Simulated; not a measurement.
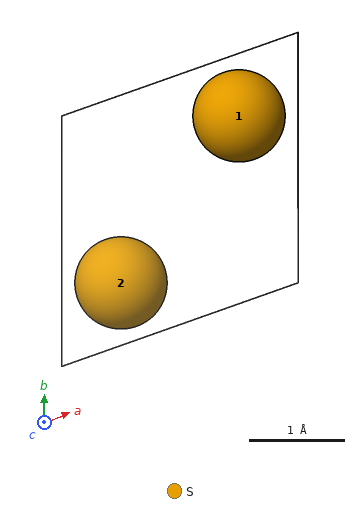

Fig. 1: The input geometry (ball-and-stick view of the reduced cell, along the c axis; atoms are numbered from 1 in the order of the input). Near neighbours in the crystal (not all of them lie inside the picture): S has 6 S at 2.15 Å.

# Run report: S, band-structure calculation

System: S (2 atoms in the cell).
Method: DFT, PBE, PAW with the program's default frozen-core files, scalar-relativistic, no spin polarisation.

It belongs to a series of runs on one base structure; here: volume scaled by 0.58, PAW files. Figures and captions count atoms from 1; the log counts them from 0 in places.

Input file:
```yaml
crystal:
  lattice:
    - [1.5217270032, -0.8785694949, 2.4876702985]
    - [0.0, 1.7571389899, 2.4876702985]
    - [-1.5217270032, -0.8785694949, 2.4876702985]
  atoms:
    - { symbol: S, position: [0.25, 0.25, 0.25] }
    - { symbol: S, position: [-0.25, -0.25, -0.25] }
kpoints:
  mp_grid: { grid: [13, 13, 13] }
  band_path:
    path:
      - [0.0, 0.0, 0.0]
      - [1.0, 1.0, 1.0]
      - [1.0007233119, 1.0, 0.9992766881]
      - [0.9992766881, 0.0007233119, 0.0]
      - [0.5, 0.5, 0.0]
      - [0.0, 0.0, 0.0]
      - [0.4996383441, 0.0, -0.4996383441]
      - [1.0, 0.5003616559, 0.4996383441]
      - [1.0, 0.5, 0.5]
    npoints: 8
scf:
  occupations: { method: fermi_dirac, width: 0.05 }
hamiltonian:
  xc: pbe
  pseudopotentials: { kind: paw }
output:
  forces: true
  stress: true
  eigenvalues: true
  populations: true
  dos: { projected: true, de: 0.2, e_range: [-14, 8] }
  write_density: true
  write_potential: true
  elf: true
  volumetric_format: npy
```

Machine: 1 thread of Intel Xeon (Sapphire Rapids), 32 GiB of memory available, shared host.

Launched with:
```bash
dft run input.yaml --threads 1 --pin off --max-ram 2048MiB --backend cpu --events-out ev --progress --plain --runs-dir out
```

Log:
```
Engine: dft, x86_64-unknown-linux-gnu
Pseudopotentials: kind: paw
Pseudopotential: S, paw, valence charge 6, recommended cutoff 420 eV (normal), S.paw
Functional definition: PBE
  parameter kappa = 0.804
  parameter beta = 0.06672455060314922
  exchange = pbe_x(kappa = kappa, mu = beta*pi^2/3)
  correlation = pbe_c(beta = beta)
Crystal: 2 atoms, lattice volume = 19.955 Å³
Basis set: ecut = 420 eV, 387 PW (Γ), exchange–correlation on 48×48×48 points (8 copies of the dense FFT grid, shifted against one another)
Bands: 10, of which v1, the nominal top of the filled ones, is band 6 counted from 1 (5 counted from 0)
Symmetry: 24 space group operations
Space group: R-3m (ITA 166), of the structure as read, at distance tolerance 2.7e-5 Å
k-points: 231 of 2197
Non-local potential: S, projectors of the file, l = 0: 2, l = 1: 2, l = 2: 2
PAW form: soft (Blöchl's): semilocal exchange-correlation on the pseudo side does not see the compensation charge
PAW one-centre angular grid: S, 110 points (default); XC on 64 Gauss nodes
Initial density: superposition of atomic densities (neutral atoms: chi_scale 0, normalization atom), corrected by the library's trained network
Initial wavefunctions: pseudopotential atomic-orbital guess
Functional: x = pbe(κ = 0.804, μ = 0.2195149727645171), c = pbe(β = 0.06672455060314922)
SCF iter   1: F=—  HF=-1799.482517 eV  |F-HF|=—  |Δ(HF+E_count)|=         —  Δρ=8.06e-3  dr2=7.93e-3  ethr=1.77e-3  ⟨swp⟩=5.2  Hψ=16303  notcnv=0
preconditioner: auto → none  [metal: Δε(μ)=0.093 eV  Ē_g=15.031 eV  σ=0.050 eV  W_gap=0.38  n_scr=0 (ndim 8)  ℏωp=28.8 eV  f_vac=0.000  D(μ)=0.86/eV (n_scr^D=8)]
SCF iter   2: F=—  HF=-1799.478108 eV  |F-HF|=—  |Δ(HF+E_count)|=   4.41e-3  Δρ=3.78e-3  dr2=1.38e-3  ethr=6.61e-5  ⟨swp⟩=2.8  Hψ=6005  notcnv=0  defer=2
SCF iter   3: F=—  HF=-1799.479802 eV  |F-HF|=—  |Δ(HF+E_count)|=   1.69e-3  Δρ=4.74e-4  dr2=1.54e-5  ethr=1.15e-5  ⟨swp⟩=2.3  Hψ=3719  notcnv=0  defer=2
SCF iter   4: F=—  HF=-1799.479832 eV  |F-HF|=—  |Δ(HF+E_count)|=   3.00e-5  Δρ=2.36e-5  dr2=5.11e-8  ethr=1.28e-7  ⟨swp⟩=2.3  Hψ=3665  notcnv=0  defer=2
iter 5 did not close the SCF: its close was put off for the readings that it lacked (scf_convergence_deferred on its scf_iter line)
SCF iter   5: F=-1799.479832 eV  HF=-1799.479832 eV  |F-HF|=4.34e-10  |Δ(HF+E_count)|=   8.59e-8  Δρ=1.32e-6  dr2=1.16e-10  ethr=4.26e-10  ⟨swp⟩=2.1  Hψ=3739  notcnv=0  defer=2
SCF iter   6: F=-1799.479832 eV  HF=-1799.479832 eV  |F-HF|=4.55e-13  |Δ(HF+E_count)|=  4.98e-10  Δρ=5.71e-8  dr2=1.65e-13  ethr=1.00e-12  ⟨swp⟩=4.0  Hψ=10618  notcnv=0
SCF 1 converged in 6 iterations: F = -1799.479832 eV  dr2 = 1.65e-13
  greatest PAW one-centre occupation: 0.881 electrons in one spin orbital (limit 2), on the S atom at site 1 (counted from 0), in its partial waves of l = 0
```

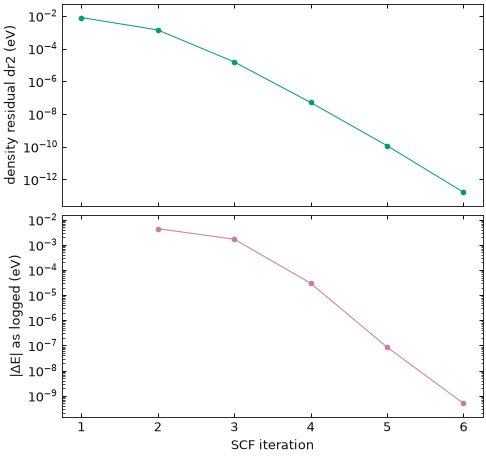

Fig. 2: Convergence of the self-consistent field: density residual dr2 and size of the energy change against the SCF iteration. The residual falls at every step.

```
NSCF: frozen V_eff on 65 k-points
SCF converged after 6 iterations
Free energy (F): -1799.479832 eV
Harris-Foulkes:  -1799.479832 eV  (|F-HF|=4.55e-13)
Internal energy: -1799.473109 eV  (E = F + TS)
E sigma→0 (E₀):  -1799.476470 eV
Entropy (-TS):   -0.006723 eV (-3.361 meV/atom)
Fermi energy:    19.283214 eV
--- Per-component energies (eV) ---
  E_band       = 108.326024
  E_kinetic    = 240.505602
  E_local      = -28.861431  (includes V_loc(G=0)·N_el)
  E_nonlocal   = 58.489097
  E_hartree    = 18.215717
  E_xc         = -203.409955
  E_vxc        = -187.486119  (∫ρ·V_xc dr)
  E_paw        = -1201.208406  (= ΣΔE_a)
  E_vpaw       = -10.752563  (= ΣTr[D̂ρ^β])
  E_aug_tail   = 0.000002  (compensation charges beyond the density's cutoff)
  E_ewald      = -683.203734
  E_smearing   = -0.006723  (= −TS)
  E_closure    = 0.000000  (closes the sum)
  Σ components = -1799.479832   (vs F -1799.479832, Δ=0.00e0)
--- Forces (eV/Å), atoms counted from 1 ---
  atom   1  S      0.00000000     0.00000000     0.00000000
  atom   2  S      0.00000000    -0.00000000     0.00000000
  max |Σ_I F_I| component: 8.41e-30 eV/Å
--- Stress (GPa, compression-positive) ---
      103.434050       0.000000       0.000000
        0.000000     103.434050       0.000000
        0.000000       0.000000     103.644835
  P = ⅓ Tr σ = 103.5043 GPa (1035.043 kbar)
--- Band table (eV; the first three rows and the last of 231) ---
  k-point 0: bands = ["-5.0067", "12.8787", "12.9031", "12.9031", "14.8755", "21.4044", "21.4288", "21.4288", "22.1711", "22.1711"]
  k-point 1: bands = ["-4.8769", "11.5526", "12.8566", "12.8777", "15.8218", "20.8417", "20.8457", "21.6295", "21.6864", "21.7082"]
  k-point 2: bands = ["-4.4881", "9.4077", "12.8108", "12.8306", "16.7435", "19.1291", "19.1301", "21.3145", "22.4062", "22.4925"]
  k-point 230: bands = ["0.1980", "0.7300", "12.0147", "12.8575", "14.4079", "15.1724", "18.6600", "19.1784", "28.9296", "29.4256"]
--- Löwdin populations: 2 sites ---
  site symbol       q [e]
     0      S      5.6818
     1      S      5.6818
  spilling = 0.053027 (of n_electrons = 12.000000)
```

File dos.tsv:
```
# E-E_F[eV]	g_bin_mean(E)[states/eV]	N(E)
# format = dft-dos/2
# fermi_ev = 19.283214
# fermi_mp_grid = 13 13 13
# fermi_mp_shift = 0 0 0
# tetrahedron_fermi_ev = 19.177196
# g_bin_mean(E): the states in a bin one row spacing wide, centred on E, divided by that spacing. States that the method places at a single energy (under output.dos.method: tetrahedron, those of a tetrahedron whose four corners have one energy) are counted whole in the row whose bin holds that energy (on the edge of two bins, in the lower row). The sum of g_bin_mean over a run of rows, times the row spacing, is the number of states from half a spacing under the first of them to half a spacing over the last (a plain sum, not the trapezoid rule).
-14.000000	3.799018e-1	3.439514e0
-13.800000	4.225651e-1	3.518224e0
-13.600000	4.614460e-1	3.607388e0
-13.400000	4.592830e-1	3.700676e0
-13.200000	4.713170e-1	3.792952e0
-13.000000	5.032093e-1	3.890086e0
-12.800000	5.301116e-1	3.994982e0
-12.600000	4.950973e-1	4.097788e0
-12.400000	4.766085e-1	4.193413e0
-12.200000	4.909285e-1	4.290501e0
-12.000000	5.039697e-1	4.389877e0
-11.800000	5.229939e-1	4.492251e0
-11.600000	5.422184e-1	4.599131e0
-11.400000	5.572388e-1	4.709138e0
-11.200000	5.738651e-1	4.822063e0
-11.000000	5.964908e-1	4.938936e0
-10.800000	6.470888e-1	5.062146e0
-10.600000	7.057474e-1	5.198173e0
-10.400000	7.641809e-1	5.344102e0
-10.200000	8.207507e-1	5.504956e0
-10.000000	7.731413e-1	5.665274e0
-9.800000	7.589596e-1	5.817220e0
-9.600000	7.731480e-1	5.970690e0
-9.400000	7.508282e-1	6.123211e0
-9.200000	7.353630e-1	6.272146e0
-9.000000	7.239714e-1	6.417161e0
-8.800000	7.217709e-1	6.562076e0
-8.600000	7.184688e-1	6.706364e0
-8.400000	7.078727e-1	6.848946e0
-8.200000	6.991584e-1	6.989612e0
-8.000000	7.040536e-1	7.129936e0
-7.800000	6.985934e-1	7.270040e0
-7.600000	6.915183e-1	7.409350e0
-7.400000	6.788465e-1	7.546372e0
-7.200000	6.735882e-1	7.681019e0
-7.000000	6.787260e-1	7.816974e0
-6.800000	6.637000e-1	7.951041e0
-6.600000	6.907643e-1	8.084544e0
-6.400000	7.772581e-1	8.233606e0
-6.200000	7.623093e-1	8.387182e0
-6.000000	7.672645e-1	8.540330e0
-5.800000	6.957292e-1	8.688798e0
-5.600000	6.104078e-1	8.818188e0
-5.400000	5.799633e-1	8.936090e0
-5.200000	5.974530e-1	9.052549e0
-5.000000	7.039658e-1	9.178350e0
-4.800000	7.723709e-1	9.330576e0
-4.600000	7.269911e-1	9.483998e0
-4.400000	6.255258e-1	9.617866e0
-4.200000	4.996043e-1	9.735678e0
-4.000000	3.722344e-1	9.817577e0
-3.800000	2.991857e-1	9.884632e0
-3.600000	2.905194e-1	9.941225e0
-3.400000	3.534193e-1	1.000472e1
-3.200000	4.256344e-1	1.008318e1
-3.000000	4.822509e-1	1.017369e1
-2.800000	5.297508e-1	1.027696e1
-2.600000	5.346977e-1	1.038280e1
-2.400000	5.401264e-1	1.049081e1
-2.200000	5.562260e-1	1.060345e1
-2.000000	4.706153e-1	1.070433e1
-1.800000	5.042058e-1	1.079729e1
-1.600000	5.870863e-1	1.090781e1
-1.400000	6.361953e-1	1.103128e1
-1.200000	6.540541e-1	1.116044e1
-1.000000	6.734654e-1	1.129313e1
-0.800000	7.046215e-1	1.143042e1
-0.600000	7.550037e-1	1.157588e1
-0.400000	8.396042e-1	1.173436e1
-0.200000	9.240405e-1	1.191191e1
0.000000	9.210714e-1	1.209976e1
0.200000	7.540713e-1	1.227018e1
0.400000	5.764286e-1	1.240131e1
0.600000	5.333862e-1	1.250916e1
0.800000	5.299663e-1	1.261485e1
1.000000	5.523202e-1	1.272290e1
1.200000	6.321664e-1	1.283967e1
1.400000	8.159467e-1	1.298098e1
1.600000	1.024590e0	1.317011e1
1.800000	1.041897e0	1.337764e1
2.000000	1.046821e0	1.358689e1
2.200000	9.845359e-1	1.379293e1
2.400000	9.049310e-1	1.397954e1
2.600000	9.246878e-1	1.416074e1
2.800000	9.660362e-1	1.435021e1
3.000000	9.380636e-1	1.454148e1
3.200000	9.972382e-1	1.473323e1
3.400000	1.079988e0	1.494124e1
3.600000	9.874218e-1	1.515077e1
3.800000	9.312643e-1	1.534289e1
4.000000	8.477043e-1	1.552269e1
4.200000	8.332400e-1	1.568779e1
4.400000	8.255241e-1	1.585262e1
4.600000	8.456092e-1	1.601898e1
4.800000	8.676443e-1	1.619086e1
5.000000	1.011009e0	1.637435e1
5.200000	9.976923e-1	1.658187e1
5.400000	9.464834e-1	1.677536e1
5.600000	9.108918e-1	1.696201e1
5.800000	9.186909e-1	1.714132e1
6.000000	9.223440e-1	1.733030e1
6.200000	8.533419e-1	1.750662e1
6.400000	7.738947e-1	1.767238e1
6.600000	6.070961e-1	1.780607e1
6.800000	6.885311e-1	1.793213e1
7.000000	7.546253e-1	1.807912e1
7.200000	7.629111e-1	1.823175e1
7.400000	6.944392e-1	1.837885e1
7.600000	6.565125e-1	1.851360e1
7.800000	6.250519e-1	1.864087e1
8.000000	6.036427e-1	1.876394e1
```

File populations.tsv:
```
# site	symbol	l	j	q
# orbitals = lowdin
# n_electrons = 12.000000
# spilling = 0.053027
0	S	0_3S	-	1.732341
0	S	1_3P	-	3.949495
1	S	0_3S	-	1.732341
1	S	1_3P	-	3.949495
```

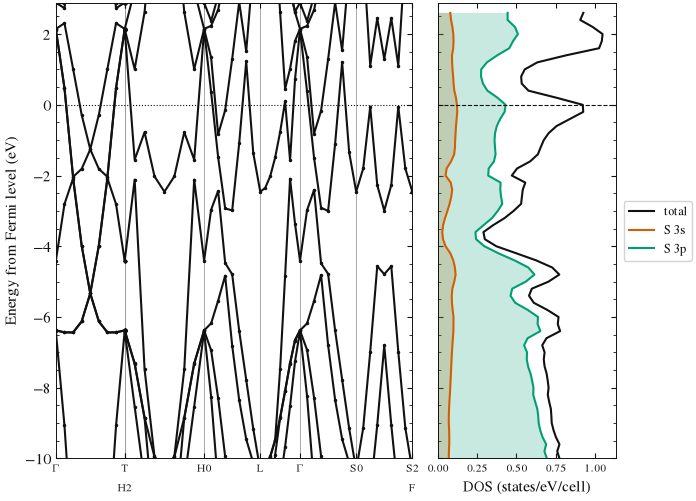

Fig. 3: Band structure along Γ–T–H2–H0–L–Γ–S0–S2–F and density of states (projected on Löwdin-orthogonalised atomic shells), with energies from the Fermi level. Bands cross the Fermi level: a metal at this level of theory.

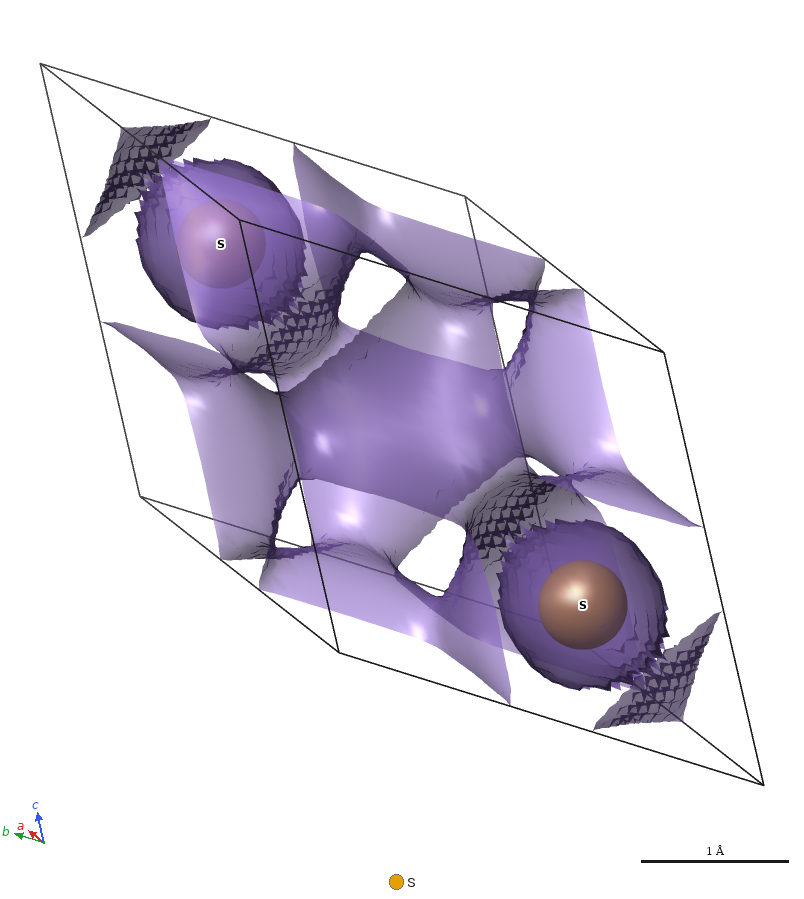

Fig. 4: Isosurface of the ELF at 0.65 (purple), seen at an oblique angle. Core shells and regions of very low density are left out. Sticks mark near contacts. The outline is the calculation cell. Along the contacts the grid gives the following. The plotted fields are those of the smooth pseudo-waves, so they aren't physical inside the PAW spheres.

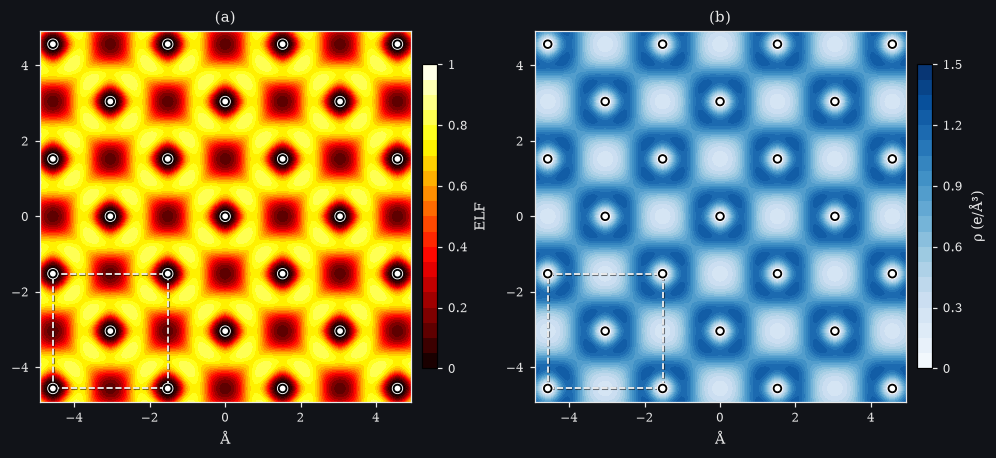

Fig. 5: (a) ELF; (b) valence electron density on the (110) plane of the calculation cell. Circles mark the nuclei in the plane (S). S–S (2.15 Å): ρ at the midpoint is about 0.89 e/Å³; the ELF peaks at about 0.85 between the atoms, as expected for localised, shared-pair bonding. Away from the nuclei the density in this plane falls to 0.25 e/Å³ at its lowest.

Results in brief:

| quantity | value |
| --- | --- |
| outcome | converged |
| space group (tolerance 0.01 Å) | Pm-3m (221) |
| electrons treated | 12 |
| free energy | −1799.4798 eV |
| Fermi energy | 19.283 eV |
| pressure | 103.50 GPa |
| electronic character | metal |
| largest force (length of the vector) | under 0.001 eV/Å |
| wall time | 3.1 s |
| peak memory | 0.35 GiB |

Notes:

The cell is under a pressure of 104 GPa at this level, so it is not at its volume of zero pressure.
